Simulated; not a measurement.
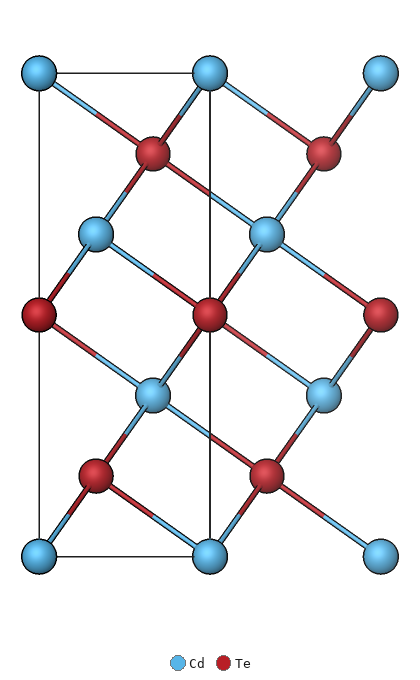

Projection along an edge of the hexagonal mesh, stacking direction [111] upwards. Every atom sits on one of the three columns of the mesh; call them A, B, C in the order in which they first turn up. The box is the hexagonal cell of the face-centred cubic lattice. The sequence starts with the first layer at or above the cell's origin.

System CdTe (space group Fm-3m, No. 225); source of the atomic positions: coordinates from a relaxation with DFT, PBEsol, plane waves, PAW.

Q: Read off the stacking sequence over one period.

A: Cd(A) – Te(B) – Cd(C) – Te(A) – Cd(B) – Te(C) (six layers in 10.40 Å).

Q: How are the Te layers alone stacked?

A: Te layers alone: BAC, the cubic close-packed type.

Q: Which positions between or in the Te layers do the other atoms fill?

A: Cd: three octahedral sites in each hexagonal cell.

Heights of the layers:

```tsv
layer	atoms (column)	height (Å)	to next (Å)
1	Cd(A)	0.00	1.73
2	Te(B)	1.73	1.73
3	Cd(C)	3.47	1.73
4	Te(A)	5.20	1.73
5	Cd(B)	6.93	1.73
6	Te(C)	8.67	1.73
```

Timing: the PBEsol relaxation behind this (2 atoms in its input) took 3.6 s on 2 threads of AMD EPYC 7R13 (Zen 3), with a peak memory of 0.49 GiB. Command: `dft run input.yaml --threads 2 --pin off --max-ram 29491MiB --backend cpu --events-out ev --progress --plain --runs-dir out`. The host was shared, so the time is rough. The program was a development build.
